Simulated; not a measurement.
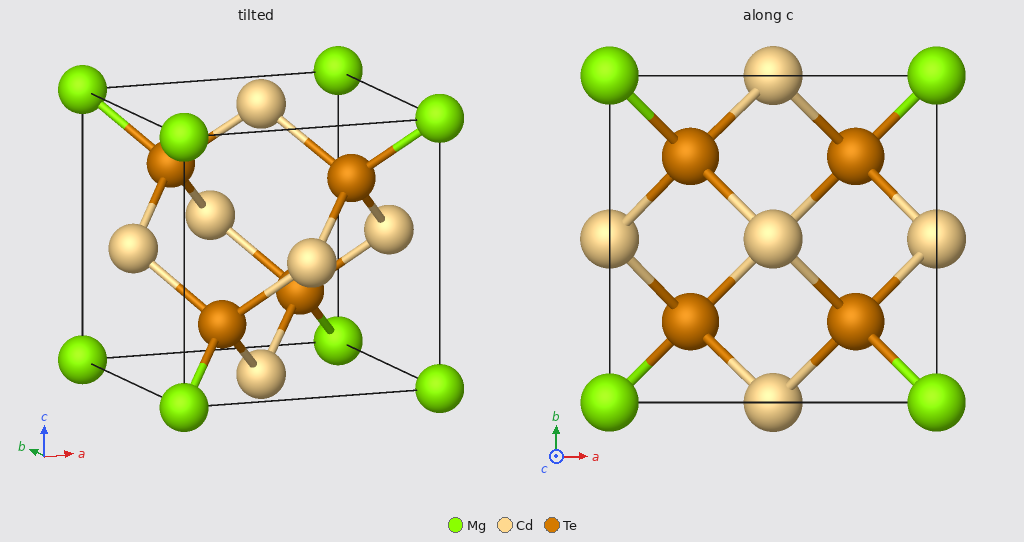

Shown here is a ball-and-stick view of the crystal, taken slightly off an axis and along the c axis. The wireframe shows the conventional unit cell. Cell: a = 6.59 Å, b = 6.59 Å, c = 6.59 Å, α = 90.00°, β = 90.00°, γ = 90.00°.

The model was built from a structure type filled with these elements by a generator (whether the compound takes this form wasn't checked). Earlier steps of the study, as a rule a relaxation of our own, may have changed the cell and positions, so they can lie some per cent off the listed ones. It was run through an electronic-structure code as a DFT input.

In words:

Answer. The formula is MgCd3Te4. The symmetry is that of P-43m (No. 215), on a primitive cubic lattice. Counting shared atoms by their share gives 1 Mg, 3 Cd, 4 Te, or 8 atoms. The coordination shell of Mg holds four Te in a tetrahedral arrangement at about 2.8 Å. The Cd atoms are each bonded to four Te in a tetrahedral arrangement at about 2.9 Å. Each Te is bonded to three Cd and one Mg in a tetrahedral arrangement (about 2.9 Å to Cd, 2.8 Å to Mg). The bonds build a three-dimensional framework.

All computed values are from DFT LDA, scalar-relativistic, plane waves, PAW. Settings: 420 eV cutoff, a 4×4×4 k-point mesh, Gaussian smearing of 0.02 eV, no spin polarisation.

Metal or not?

Answer. A semiconductor at this level, with a gap of 0.76 eV, direct.

What are the atomic charges by Bader's partition?

Answer. Mg +1.48 e; Cd +0.45 e; Te -0.71 e.

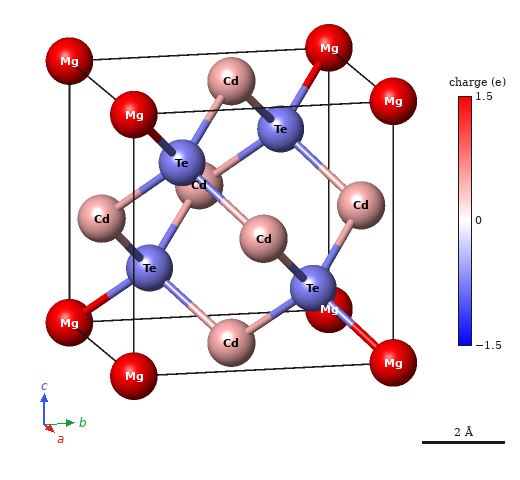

The atoms coloured by those charges. The run's cell of 8 atoms is drawn.

Is the structure relaxed at this level of theory?

Answer. No. The largest force is 0.16 eV/Å, on Te. The pressure is -3.2 GPa, so the cell would contract.

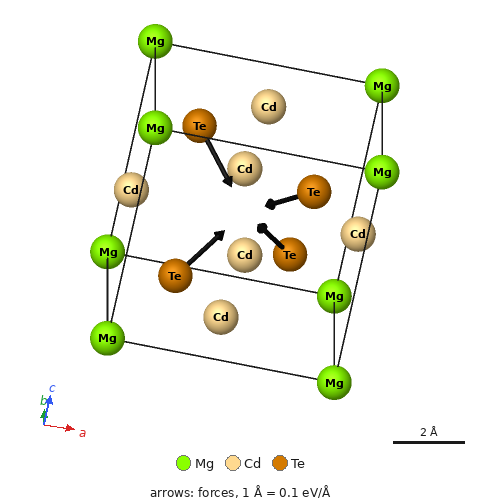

The forces as arrows. The run's cell of 8 atoms is drawn.

Timing: the LDA single point behind this (8 atoms in its input) took 30 s of wall time on 4 threads of Intel Xeon 6975P-C (Granite Rapids), with a peak memory of 1.6 GiB. Launch command: `dft run input.yaml --threads 4 --pin off --max-ram 8192MiB --backend cpu --events-out ev --progress --plain --runs-dir out`. The host was shared with other jobs. The program was a development build.
